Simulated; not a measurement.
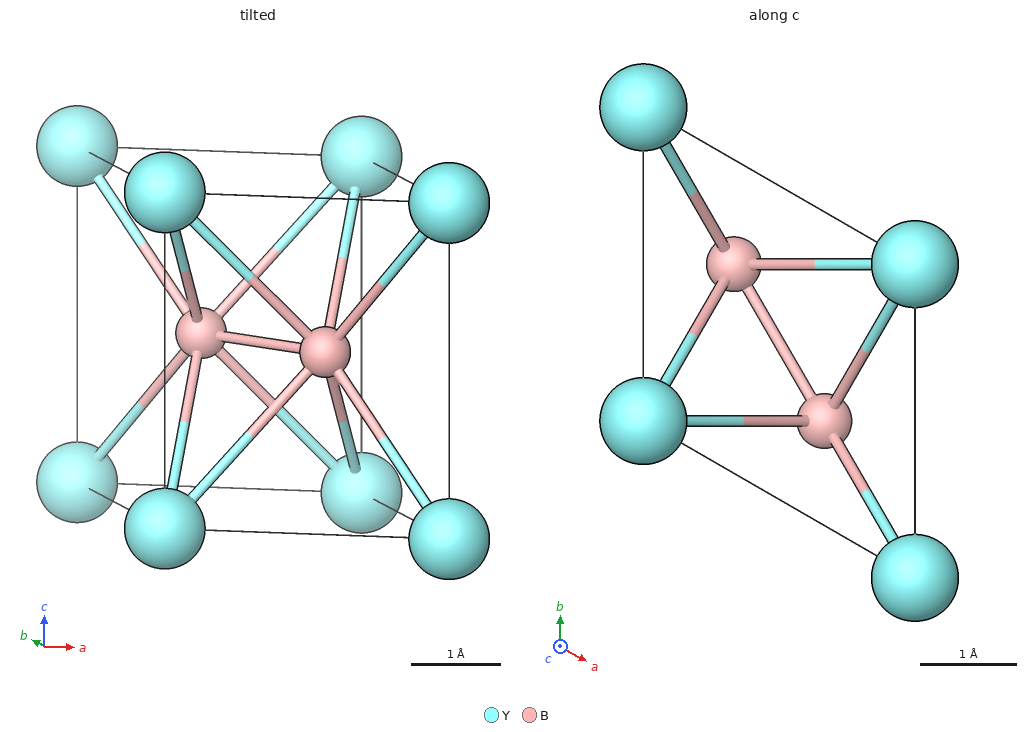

The crystal in a ball-and-stick representation, seen slightly off an axis and along the c axis. The lines enclose the conventional unit cell; boundary atoms appear with their images.

YB$_{2}$, AlB₂ type, space group P6/mmm (No. 191), a = 3.296 Å, b = 3.296 Å, c = 3.858 Å, α = 90.00°, β = 90.00°, γ = 120.00°. Starting structure: a structure type known for this compound. Earlier steps of the study, as a rule a relaxation of our own, may have changed the cell and positions, so they can lie some per cent off the listed ones. It was run through an electronic-structure code as a DFT input.

This one geometry was computed with an electronic-structure code (DFT, plane waves, PAW) at four levels of theory: PBE with spin-orbit coupling, r2SCAN, PBEsol and LDA.

### Which level gives the highest pressure at this volume, and what does that say about its equilibrium volume?

Highest: r2SCAN (0.7 GPa), which points to the largest equilibrium volume. Lowest, with the smallest volume: LDA (-7.5 GPa). Levels within 0.5 GPa of each other can't be told apart.

### How does the band gap change with the level of theory?

All levels give a metal.

### Collect the results in a table.

| level | cutoff (eV) | k-mesh of the run's cell | gap (eV) | pressure (GPa) |
| --- | --- | --- | --- | --- |
| PBE with spin-orbit coupling | 420 | 12×12×10 | metal | 0.0 |
| r2SCAN | 500 | 12×12×10 | metal | 0.7 |
| PBEsol | 420 | 12×12×10 | metal | -3.7 |
| LDA | 420 | 12×12×10 | metal | -7.5 |

Gaps are taken on the k-mesh, the band path or extra points of each run.

Wall times with 3 atoms in the input: PBEsol single point, 2.2 s; LDA single point, 2.4 s; r2SCAN single point, 6.1 s; PBE single point with spin-orbit coupling, 16 s. They ran on 2 threads of Arm Neoverse V1. Launch command: `dft run input.yaml --threads 2 --pin off --max-ram 2662MiB --backend cpu --events-out ev --progress --plain --runs-dir out`. This isn't a like-for-like benchmark. The hosts were shared with other jobs. The program was a development build.
